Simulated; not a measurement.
Input

```
crystal:
  lattice:
    - [3.1205481, 0.0, 0.0]
    - [-1.5602741, 2.7024739, 0.0]
    - [0.0, 0.0, 20.2232733]
  atoms:
    - { symbol: Al, position: [0.3333333, 0.6666667, 0.827538] }
    - { symbol: Al, position: [0.0, 0.0, 0.701994] }
    - { symbol: Al, position: [0.6666667, 0.3333333, 0.328543] }
    - { symbol: Al, position: [0.6666667, 0.3333333, 0.577495] }
    - { symbol: Al, position: [0.0, 0.0, 0.453001] }
    - { symbol: Al, position: [0.3333333, 0.6666667, 0.077497] }
    - { symbol: Al, position: [0.0, 0.0, 0.203045] }
    - { symbol: Al, position: [0.6666667, 0.3333333, 0.953033] }
    - { symbol: "N", position: [0.6666667, 0.3333333, 0.047229] }
    - { symbol: "N", position: [0.6666667, 0.3333333, 0.671697] }
    - { symbol: "N", position: [0.3333333, 0.6666667, 0.922257] }
    - { symbol: "N", position: [0.0, 0.0, 0.297769] }
    - { symbol: "N", position: [0.0, 0.0, 0.796732] }
    - { symbol: "N", position: [0.0, 0.0, 0.547198] }
    - { symbol: "N", position: [0.3333333, 0.6666667, 0.172244] }
    - { symbol: "N", position: [0.6666667, 0.3333333, 0.422729] }
basis:
  ecutwfc: 420
kpoints:
  mp_grid: { grid: [12, 12, 2] }
hamiltonian:
  xc: pbe
scf:
  occupations: { method: gaussian, width: 0.02 }
output:
  forces: true
  stress: true
  eigenvalues: true
  write_density: true
  write_potential: true
  elf: true
  volumetric_format: npy
relax:
  adjacent_minimum: "off"
  f_tol: 0.01
  max_steps: 80
  cell: { stress_tol: 0.05 }
```

Launched as:

```sh
dft run input.yaml --threads 4 --pin off --max-ram 8192MiB --backend cpu --events-out ev --progress --plain --runs-dir out
```

Below, planes, directions and counts refer to the conventional cell (a = 3.12 Å, b = 3.12 Å, c = 20.22 Å, α = 90.00°, β = 90.00°, γ = 120.00°).

Space group P3m1; a structure generated by program, which may or may not match a known phase.

Theory: DFT PBE, scalar-relativistic, plane waves, PAW.

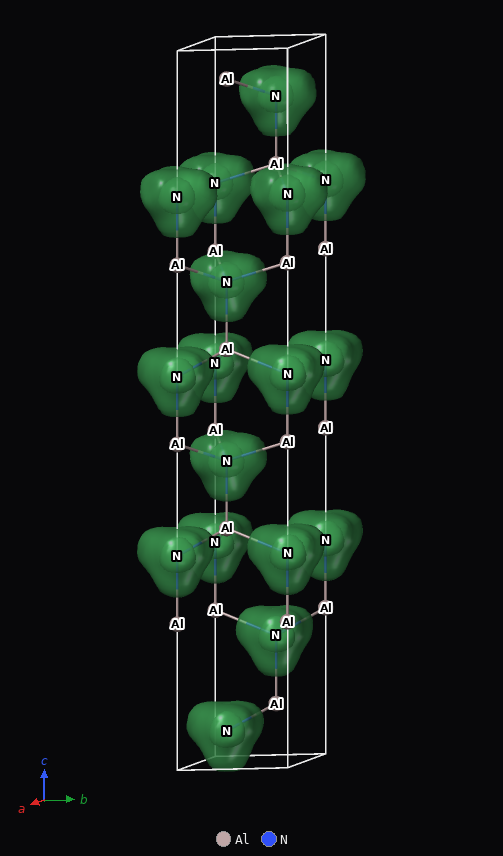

AlN. Isosurface of the electron localisation function at 0.75 (green), seen slightly off an axis. Only the valence region is drawn (cores and ρ < 0.01 e/Å³ removed). Sticks mark near contacts.

Core electrons are frozen (PAW), and the valence fields are smoothed inside the atomic spheres.

### Describe the localisation domains.

The surface consists of eight regions on N in which the atom's valence shell and bonds are merged, counted in one cell of 16 atoms. Regions shared between cells count once.

Values along some short contacts:
Al–N (1.90 Å): the ELF peaks at about 0.90 between the atoms (a shared but strongly polarised pair).

Cost: a run of the PBE cell relaxation behind this (16 atoms in its input) took 17 s (wall time) on 4 threads of Arm Neoverse V1, with a peak memory of 0.62 GiB. The host was shared, and the program was a development build.
